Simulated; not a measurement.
**SrBr2: band-structure calculation**

The run: band-structure calculation of SrBr2 (3 atoms in the cell). Method and program: DFT, PBE, plane waves, PAW, no spin polarisation.

The structure was built on a prototype by a generator. The geometry comes from this level: r2scan-rvv10.

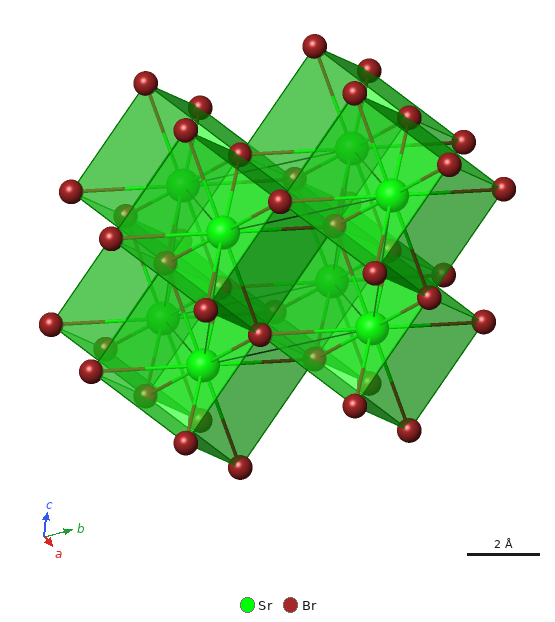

*The structure as given in the input (polyhedral view of the cell of the calculation, seen slightly off an axis; polyhedra are completed across the faces of the cell).*

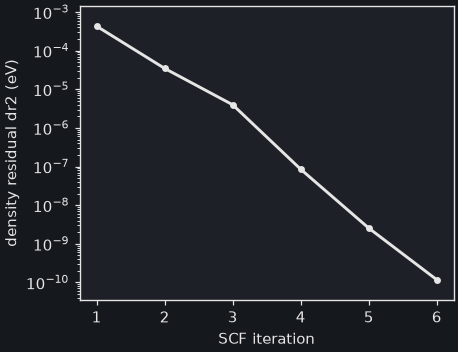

*Convergence of the self-consistent field: density residual dr2 against the SCF iteration.*

The residual falls at every step.

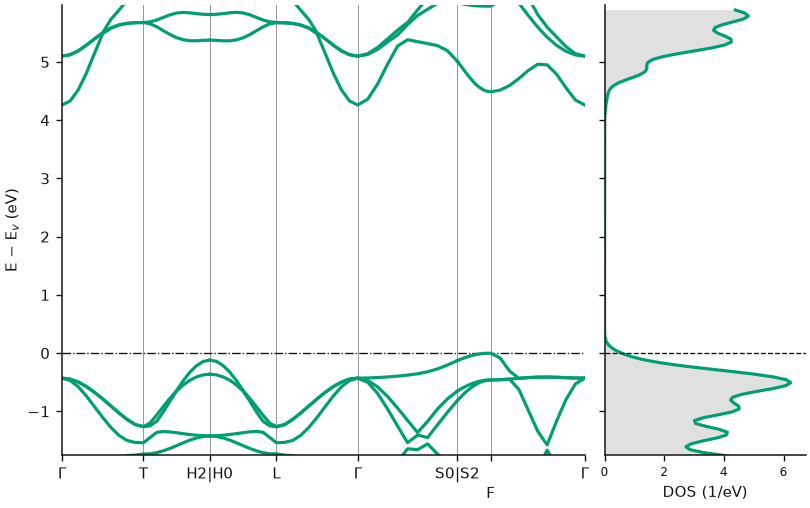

*Band structure along Γ–T–H2|H0–L–Γ–S0|S2–F–Γ and density of states (the curve is built from the levels of the k mesh with Gaussians 0.3 eV wide, which also blur the band edges), with energies from the valence-band top.*

There is a gap of 4.26 eV on this path, indirect, from F to Γ.

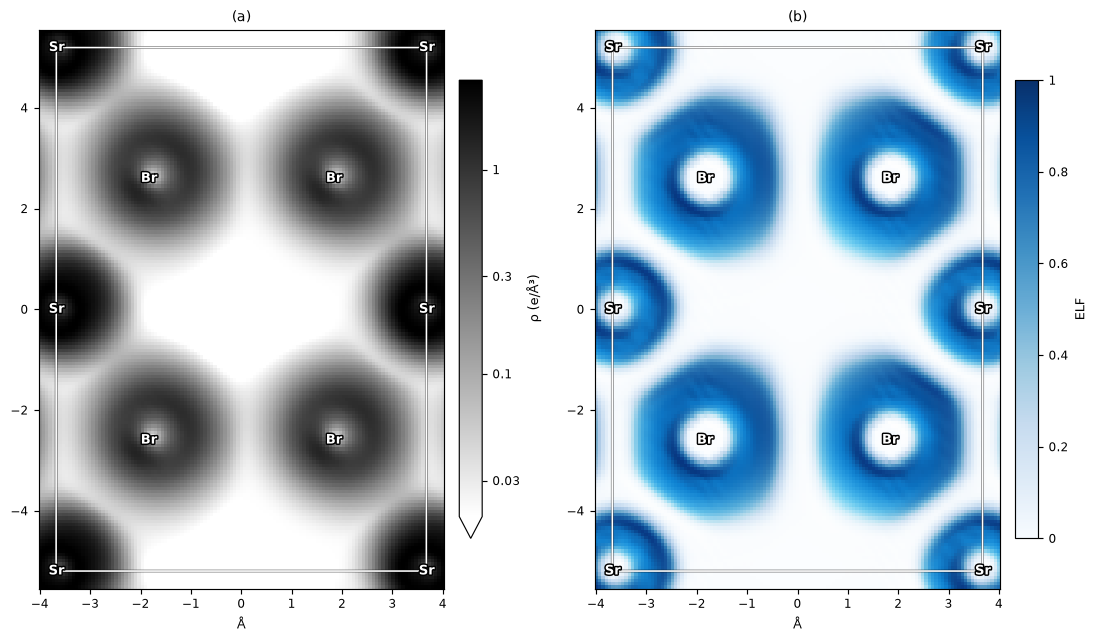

*(a) valence electron density; (b) ELF on the (011̄) plane of the conventional cell.*

Atoms in the plane: Sr and Br. Away from the nuclei the density in this plane falls to 0.002 e/Å³ at its lowest. The strong features right at Sr lie inside the PAW spheres (semicore, d or f shells) and say nothing about bonding. In a PAW calculation such maps are meaningful between the atoms, not at the nuclei.

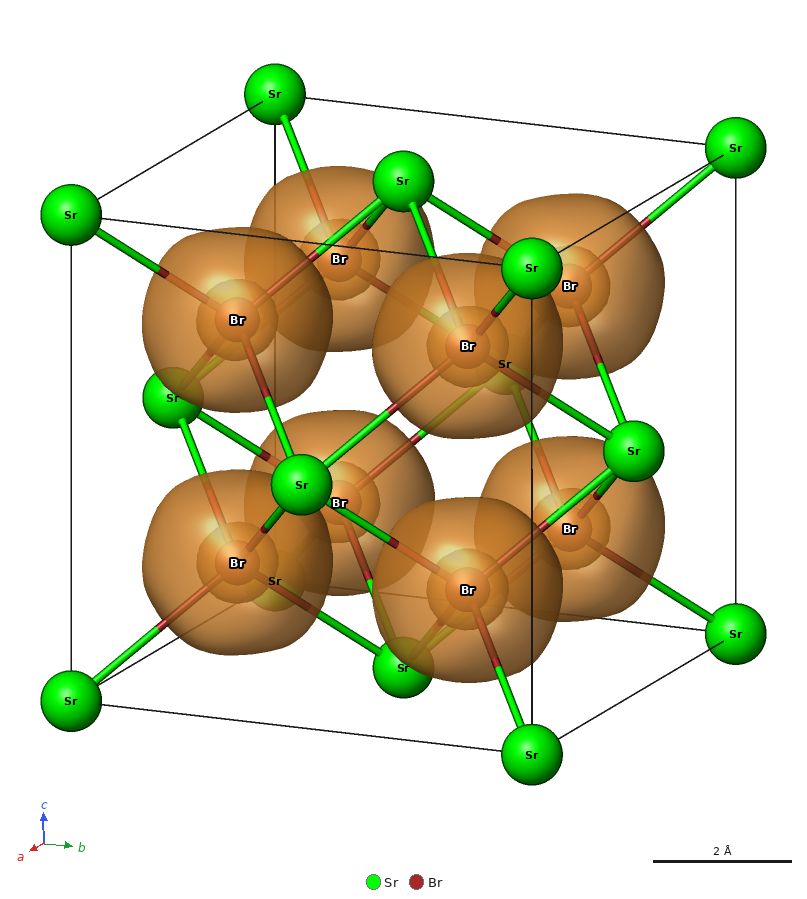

*Isosurface of the electron localisation function at 0.65 (orange), seen slightly off an axis. Only the valence region is drawn (cores and ρ < 0.01 e/Å³ removed). Sticks mark near contacts. The outline is the cell set on symmetry axes.*

Along the contacts the grid gives the following. Sr–Br (3.18 Å): the ELF peaks at about 0.90 in the valence shell of Br, 0.9 Å from its nucleus, and drops to about 0.05 between the two atoms, which marks a largely ionic contact.

These pictures come from the run below.

**Input file**
```yaml
crystal:
  lattice:
    - [2.5988099888, 1.5004236466, 4.2418389452]
    - [-2.5988099888, 1.5004236466, 4.2418389452]
    - [0.0, -3.0008472933, 4.2418389452]
  atoms:
    - { symbol: Sr, position: [0.0, 0.0, 0.0] }
    - { symbol: Br, position: [0.2500731475, 0.2500731475, 0.2500731475] }
    - { symbol: Br, position: [0.7499268525, 0.7499268525, 0.7499268525] }
kpoints:
  mp_grid: { grid: [6, 6, 6] }
  band_path:
    path:
      - [[0.0, 0.0, 0.0], [0.5, 0.5, 0.5], [0.749921399381, 0.250078600619, 0.5]]
      - [[0.5, -0.250078600619, 0.250078600619], [0.5, 2.808717116198e-17, -7.675104054443e-17], [0.0, 0.0, 0.0], [0.3750393003095, -0.3750393003095, 2.176512237139e-17]]
      - [[0.6249606996905, 4.372976354887e-17, 0.3750393003095], [0.5, 9.130179463519e-17, 0.5], [0.0, 0.0, 0.0]]
    npoints: 10
hamiltonian:
  xc: pbe
scf:
  occupations: { method: fermi_dirac, width: 0.02 }
  n_extra_bands: 4
output:
  forces: true
  stress: true
  eigenvalues: true
  write_density: true
  write_potential: true
  elf: true
  volumetric_format: npy
```

Launched with:
```bash
dft run input.yaml --threads 2 --pin off --max-ram 2211MiB --backend cpu --events-out ev --progress --plain --runs-dir out
```

**Output**
```
scf.n_extra_bands = 4 over 12 filled bands (N_el = 24.0): the run solves 16 bands
Engine: dft, aarch64-unknown-linux-gnu
Pseudopotentials: kind: paw
Pseudopotential: Sr, paw, valence charge 10, recommended cutoff 420 eV (normal), Sr.paw
Pseudopotential: Br, paw, valence charge 7, recommended cutoff 420 eV (normal), Br.paw
Functional definition: PBE
  parameter kappa = 0.804
  parameter beta = 0.06672455060314922
  exchange = pbe_x(kappa = kappa, mu = beta*pi^2/3)
  correlation = pbe_c(beta = beta)
Crystal: 3 atoms, lattice volume = 99.242 Å³
Basis set: ecut = 420 eV, 1917 PW (Γ), exchange–correlation on 72×72×72 points (8 copies of the dense FFT grid, shifted against one another)
Bands: 16, of which v1, the nominal top of the filled ones, is band 12 counted from 1 (11 counted from 0)
Symmetry: 12 space group operations
Space group: R-3m (ITA 166), of the structure as read, at distance tolerance 4.6e-5 Å
k-points: 32 of 216
Non-local potential: Sr, projectors of the file, l = 0: 3, l = 1: 2, l = 2: 2
Non-local potential: Br, projectors of the file, l = 0: 2, l = 1: 2, l = 2: 2
PAW form: soft (Blöchl's): semilocal exchange-correlation on the pseudo side does not see the compensation charge
PAW one-centre angular grid: Sr, 110 points (default); XC on 64 Gauss nodes
PAW one-centre angular grid: Br, 110 points (default); XC on 64 Gauss nodes
Initial density: superposition of atomic densities (neutral atoms: chi_scale 0, normalization atom), corrected by the library's trained network
Initial wavefunctions: pseudopotential atomic-orbital guess
Functional: x = pbe(κ = 0.804, μ = 0.2195149727645171), c = pbe(β = 0.06672455060314922)
SCF iter   1: F=—  HF=-9116.979833 eV  |F-HF|=—  |Δ(HF+E_count)|=         —  Δρ=5.61e-4  dr2=4.30e-4  ethr=1.77e-3  ⟨swp⟩=9.7  Hψ=3736  notcnv=0
preconditioner: auto → none  [insulator: Δε(μ)=4.261 eV  Ē_g=13.418 eV  σ=0.020 eV  W_gap=1.00  n_scr=14 (ndim 8)  ℏωp=17.5 eV  f_vac=0.074  D(μ)=0.00/eV (n_scr^D=0)  ε∞_Penn≈2.7]
SCF iter   2: F=—  HF=-9116.981331 eV  |F-HF|=—  |Δ(HF+E_count)|=   1.50e-3  Δρ=2.18e-4  dr2=3.47e-5  ethr=1.79e-6  ⟨swp⟩=3.6  Hψ=1715  notcnv=0
SCF iter   3: F=—  HF=-9116.981460 eV  |F-HF|=—  |Δ(HF+E_count)|=   1.28e-4  Δρ=7.85e-5  dr2=3.97e-6  ethr=1.45e-7  ⟨swp⟩=2.3  Hψ=839  notcnv=0
iter 4 did not close the SCF: its close was put off for the readings that it lacked (scf_convergence_deferred on its scf_iter line)
SCF iter   4: F=-9116.981486 eV  HF=-9116.981486 eV  |F-HF|=1.36e-8  |Δ(HF+E_count)|=   2.68e-5  Δρ=7.08e-6  dr2=8.48e-8  ethr=1.65e-8  ⟨swp⟩=2.0  Hψ=906  notcnv=0
iter 5 did not close the SCF: its close was put off for the readings that it lacked (scf_convergence_deferred on its scf_iter line)
SCF iter   5: F=-9116.981486 eV  HF=-9116.981486 eV  |F-HF|=1.42e-8  |Δ(HF+E_count)|=   4.23e-8  Δρ=1.84e-6  dr2=2.54e-9  ethr=3.53e-10  ⟨swp⟩=2.0  Hψ=854  notcnv=0
SCF iter   6: F=-9116.981486 eV  HF=-9116.981486 eV  |F-HF|=7.09e-10  |Δ(HF+E_count)|=   1.61e-8  Δρ=3.89e-7  dr2=1.17e-10  ethr=1.06e-11  ⟨swp⟩=7.2  Hψ=3471  notcnv=0
SCF 1 converged in 6 iterations: F = -9116.981486 eV  dr2 = 1.17e-10
  greatest PAW one-centre occupation: 0.986 electrons in one spin orbital (limit 2), on the Sr atom at site 0 (counted from 0), in its partial waves of l = 0
NSCF: frozen V_eff on 73 k-points
SCF converged after 6 iterations
Free energy (F): -9116.981486 eV
Harris-Foulkes:  -9116.981486 eV  (|F-HF|=7.09e-10)
Internal energy: -9116.981486 eV  (E = F + TS)
E sigma→0 (E₀):  -9116.981486 eV
Fermi energy:    5.653202 eV
--- Per-component energies (eV) ---
  E_band       = -147.859498
  E_kinetic    = 513.118086
  E_local      = -1165.484082  (includes V_loc(G=0)·N_el)
  E_nonlocal   = 342.628963
  E_hartree    = 298.415145
  E_xc         = -703.891905
  E_vxc        = -371.147531  (∫ρ·V_xc dr)
  E_paw        = -7187.846698  (= ΣΔE_a)
  E_vpaw       = -63.805250  (= ΣTr[D̂ρ^β])
  E_aug_tail   = -0.000001  (compensation charges beyond the density's cutoff)
  E_ewald      = -1213.920994
  E_smearing   = -0.000000  (= −TS)
  E_closure    = 0.000000  (closes the sum)
  Σ components = -9116.981486   (vs F -9116.981486, Δ=0.00e0)
--- Forces (eV/Å), atoms counted from 1 ---
  atom   1  Sr     0.00000000     0.00000000     0.00000000
  atom   2  Br     0.00000000     0.00000000    -0.00228689
  atom   3  Br     0.00000000    -0.00000000     0.00228689
  max |Σ_I F_I| component: 0.00e0 eV/Å
--- Stress (GPa, compression-positive) ---
        1.272042       0.000000      -0.000000
        0.000000       1.272042       0.000000
        0.000000       0.000000       1.269833
  P = ⅓ Tr σ = 1.2713 GPa (12.713 kbar)
--- Band table (eV; the first three rows and the last of 32) ---
  k-point 0: bands = ["-30.2279", "-12.2212", "-12.2212", "-12.2212", "-10.0599", "-9.2557", "1.1932", "1.1932", "1.1948", "3.0810", "3.0818", "3.0818", "7.7730", "8.6117", "8.6117", "11.0006"]
  k-point 1: bands = ["-30.2275", "-12.2639", "-12.2233", "-12.2232", "-9.9563", "-9.3107", "1.2929", "1.2940", "1.3630", "2.7159", "2.9056", "2.9059", "8.4288", "8.8346", "8.8358", "10.1833"]
  k-point 2: bands = ["-30.2268", "-12.3394", "-12.2273", "-12.2273", "-9.7614", "-9.4120", "1.5534", "1.5535", "1.6810", "2.1402", "2.5225", "2.5236", "9.1300", "9.1331", "9.3493", "10.2874"]
  k-point 31: bands = ["-30.2264", "-12.3729", "-12.2294", "-12.2294", "-9.6781", "-9.4494", "1.7557", "1.7780", "1.7780", "1.9715", "2.2484", "2.2484", "9.1889", "9.1889", "9.8746", "10.5557"]
```

**File rho_z.tsv**
```
# z_ang	rho[e/angstrom^3]
# format = dft-planar-average/11
# lattice	2.598809989	1.500423647	4.241838945
# lattice	-2.598809989	1.500423647	4.241838945
# lattice	0.000000000	-3.000847293	4.241838945
# sites	3
# site	38	0.000000000	0.000000000	0.000000000
# site	35	0.000000000	-0.000000000	3.182310049
# site	35	0.000000000	-0.000000000	9.543206787
0.000000	3.712131e-1
0.144333	3.734911e-1
0.288666	3.767201e-1
0.432999	3.730872e-1
0.577332	3.567664e-1
0.721665	3.280644e-1
0.865998	2.929420e-1
1.010331	2.591711e-1
1.154664	2.322492e-1
1.298997	2.137431e-1
1.443330	2.022515e-1
1.587663	1.948553e-1
1.731996	1.877653e-1
1.876329	1.772866e-1
2.020662	1.618295e-1
2.164995	1.432416e-1
2.309328	1.257567e-1
2.453661	1.135658e-1
2.597994	1.092377e-1
2.742327	1.135658e-1
2.886660	1.257567e-1
3.030992	1.432416e-1
3.175325	1.618295e-1
3.319658	1.772866e-1
3.463991	1.877653e-1
3.608324	1.948553e-1
3.752657	2.022515e-1
3.896990	2.137431e-1
4.041323	2.322492e-1
4.185656	2.591711e-1
4.329989	2.929420e-1
4.474322	3.280644e-1
4.618655	3.567664e-1
4.762988	3.730872e-1
4.907321	3.767201e-1
5.051654	3.734911e-1
```

**File v_z.tsv**
```
# z_ang	v_es[eV]	v_tot[eV]
# format = dft-planar-average/11
# xc	pbe
# density_cutoff_ev	1680
# datasets	Sr=:simpson_from_first_knot:soft	Br=:simpson_from_first_knot:soft
# lattice	2.598809989	1.500423647	4.241838945
# lattice	-2.598809989	1.500423647	4.241838945
# lattice	0.000000000	-3.000847293	4.241838945
# sites	3
# site	38	0.000000000	0.000000000	0.000000000
# site	35	0.000000000	-0.000000000	3.182310049
# site	35	0.000000000	-0.000000000	9.543206787
0.000000	-3.542579e0	-1.354843e1
0.144333	-3.298100e0	-1.327655e1
0.288666	-2.726355e0	-1.260663e1
0.432999	-2.076777e0	-1.179674e1
0.577332	-1.485777e0	-1.102603e1
0.721665	-1.006047e0	-1.038786e1
0.865998	-6.540759e-1	-9.916490e0
1.010331	-4.034502e-1	-9.524288e0
1.154664	-1.546150e-1	-9.070158e0
1.298997	2.271660e-1	-8.415671e0
1.443330	8.297105e-1	-7.425777e0
1.587663	1.664943e0	-6.192963e0
1.731996	2.726366e0	-4.828106e0
1.876329	3.984698e0	-3.236299e0
2.020662	5.335118e0	-1.579042e0
2.164995	6.583373e0	-1.833078e-1
2.309328	7.508857e0	8.503756e-1
2.453661	7.996452e0	1.422143e0
2.597994	8.124771e0	1.565213e0
2.742327	7.996452e0	1.422143e0
2.886660	7.508857e0	8.503756e-1
3.030992	6.583373e0	-1.833078e-1
3.175325	5.335118e0	-1.579042e0
3.319658	3.984698e0	-3.236299e0
3.463991	2.726366e0	-4.828106e0
3.608324	1.664943e0	-6.192963e0
3.752657	8.297105e-1	-7.425777e0
3.896990	2.271660e-1	-8.415671e0
4.041323	-1.546150e-1	-9.070158e0
4.185656	-4.034502e-1	-9.524288e0
4.329989	-6.540759e-1	-9.916490e0
4.474322	-1.006047e0	-1.038786e1
4.618655	-1.485777e0	-1.102603e1
4.762988	-2.076777e0	-1.179674e1
4.907321	-2.726355e0	-1.260663e1
5.051654	-3.298100e0	-1.327655e1
```

**Summary**

```json
{"quantity": "outcome", "value": "converged"}
{"quantity": "space group (tolerance 0.01 Å)", "value": "Fm-3m (225)"}
{"quantity": "electrons treated", "value": "24"}
{"quantity": "free energy", "value": "−9116.9815 eV"}
{"quantity": "Fermi energy", "value": "5.653 eV"}
{"quantity": "gap on the k-point mesh", "value": "4.26 eV"}
{"quantity": "pressure", "value": "1.27 GPa"}
{"quantity": "largest force (length of the vector)", "value": "0.002 eV/Å"}
{"quantity": "hardware", "value": "2 threads of Arm Neoverse N1, 60 GiB of memory available, shared host"}
{"quantity": "wall time", "value": "6 s (CPU time 11 s)"}
{"quantity": "peak memory", "value": "0.35 GiB"}
```
